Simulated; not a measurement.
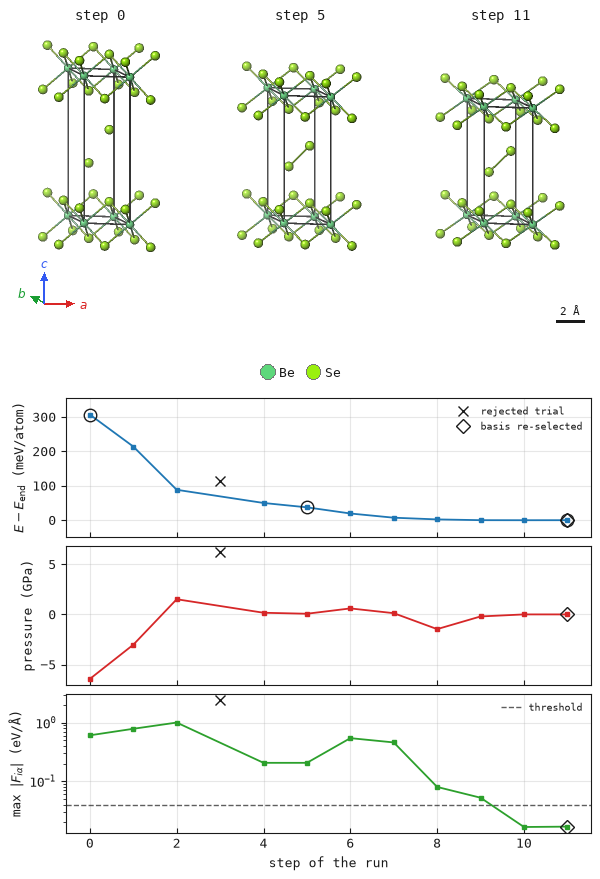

Frames of a relaxation of crystalline BeSe4 (a generated structure, set up in P-3m1) (coarse preliminary run), marked on the history of the run. Style: ball-and-stick. Shown: the cell of the calculation, slightly off an axis.

Method: DFT PBE, scalar-relativistic, plane waves, PAW. (plane-wave cutoff 420 eV; k-point mesh 6 × 6 × 2; occupations gaussian; smearing width 0.1 eV; no spin polarisation; cell and atoms relaxed; force threshold 0.04 eV/Å; at most 70 steps)

Describe the path.

Answer. After 9 accepted moves (11 points after the start) the energy has fallen by 307 meV per atom. Largest force component: 0.61 eV/Å at the start, 0.017 eV/Å at the end. Pressure: −6.43 GPa at the start and 0.01 GPa at the end. The line search rejected the trial step at point 3 of the run, counted from 0. The SCF was repeated once at an unchanged geometry on a basis and grid sized afresh for the cell, which shifted the energy by 0.1 meV per atom at most. The largest moves relative to the cell, 0.17 Å, are those of Se atoms. Be stays in place. Cell: a = b 3.382 → 3.596 Å (+6.3 %), c 10.874 → 8.600 Å (−20.9 %). Volume −10.6 %. Near-neighbour distances that change, for instance: Se–Se 3.315 → 2.739 Å, Be–Se 2.437 → 2.426 Å. New near contacts form, among them: Se–Se (3.32 → 2.74 Å). Bond angles that change, for instance: Be–Se–Be 87.9° → 95.7°, Se–Be–Se 87.9° → 95.7°, Se–Be–Se 92.1° → 84.3°. The space group stays P-3m1 (No. 164). The run took 78 s on 1 thread of Arm Neoverse N1, with other jobs on the host, peak memory 0.38 GiB. Energy changes below include the shifts from bases selected anew. From step 0 to 5: Se atoms move most (0.28 Å), volume −10.0 %, energy −269 meV per atom. From step 5 to 11: Se atoms move most (0.09 Å), volume −0.7 %, energy −37.4 meV per atom.

```csv
step,"E − E(0), meV/atom","largest force component, eV/Å","pressure, GPa","volume, Å³/atom",note
0,0.00,0.6072,-6.43,21.538,
1,-92.79,0.7852,-3.02,20.073,
2,-218.35,1.0026,1.52,18.946,
3,-191.93,2.4051,6.21,18.869,rejected
4,-256.64,0.2059,0.17,19.472,
5,-269.34,0.2059,0.07,19.390,
6,-287.23,0.5435,0.60,19.163,
7,-299.47,0.4590,0.13,19.275,
8,-304.42,0.0798,-1.46,19.726,
9,-306.62,0.0522,-0.20,19.318,
10,-306.77,0.0165,0.01,19.262,
11,-306.70,0.0168,0.01,19.262,"same geometry, new basis"
```

Limits of the set-up: without a dispersion correction the spacing of layers or molecules that only dispersion holds together is unreliable.
